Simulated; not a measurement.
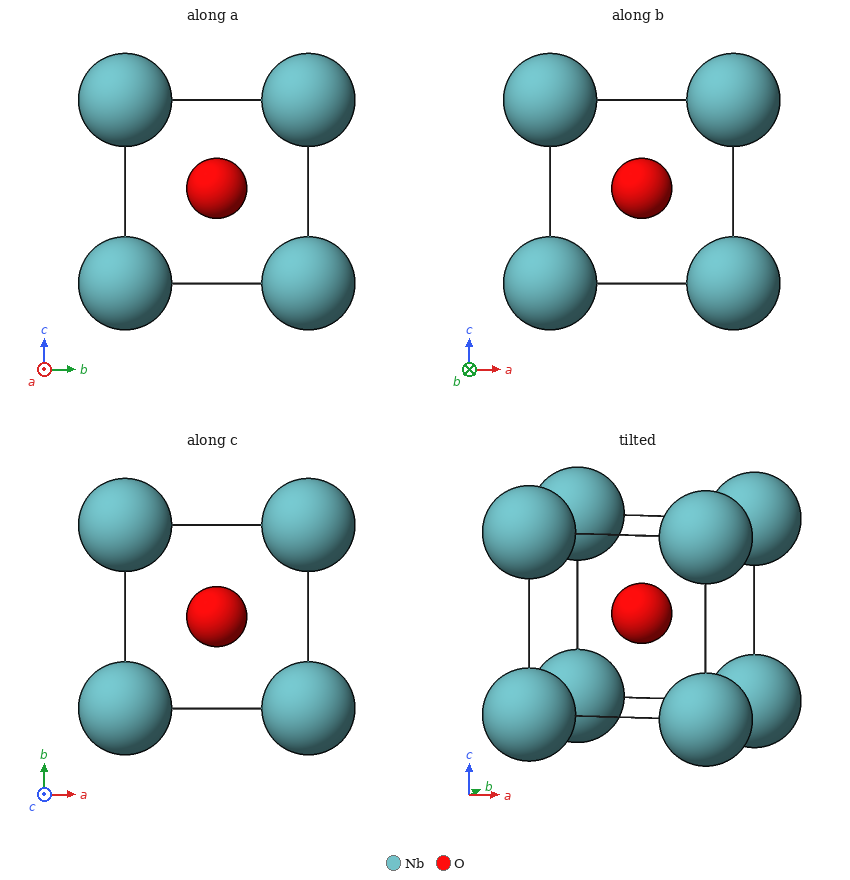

View along the a axis, along the b axis, along the c axis and slightly off an axis, drawn as a spheres-only model. The unit cell is outlined; an atom on or near a face, edge or corner is repeated at each equivalent position.

Lattice parameters: a = 2.7756 Å, b = 2.7756 Å, c = 2.7756 Å, α = 90.000°, β = 90.000°, γ = 90.000°.

Question: Write down what is shown as a CIF in P1 with every atom of the cell, with free fractional coordinates to two decimals.

Answer:
```cif
data_structure
_symmetry_space_group_name_H-M 'P 1'
_symmetry_Int_Tables_number 1
_cell_length_a 2.7756
_cell_length_b 2.7756
_cell_length_c 2.7756
_cell_angle_alpha 90.000
_cell_angle_beta 90.000
_cell_angle_gamma 90.000
_cell_volume 21.38
loop_
_atom_site_label
_atom_site_type_symbol
_atom_site_fract_x
_atom_site_fract_y
_atom_site_fract_z
_atom_site_occupancy
Nb1 Nb 0.00 0.00 0.00 1
O1 O 0.50 0.50 0.52 1
```

The model was built from a structure type filled with these elements by a generator (whether the compound takes this form wasn't checked). The cell was then strained or its atoms displaced on purpose. A calculation with the program used it as input.

The PBEsol single point behind this (2 atoms in its input) took 14 s of wall time on 4 threads of Intel Xeon at 2.5 GHz (Skylake/Cascade Lake), with a peak memory of 0.44 GiB. Launch command: `dft run input.yaml --threads 4 --pin off --max-ram 4096MiB --backend cpu --events-out ev --progress --plain --runs-dir out`. The host was shared with other jobs. The program was a development build.
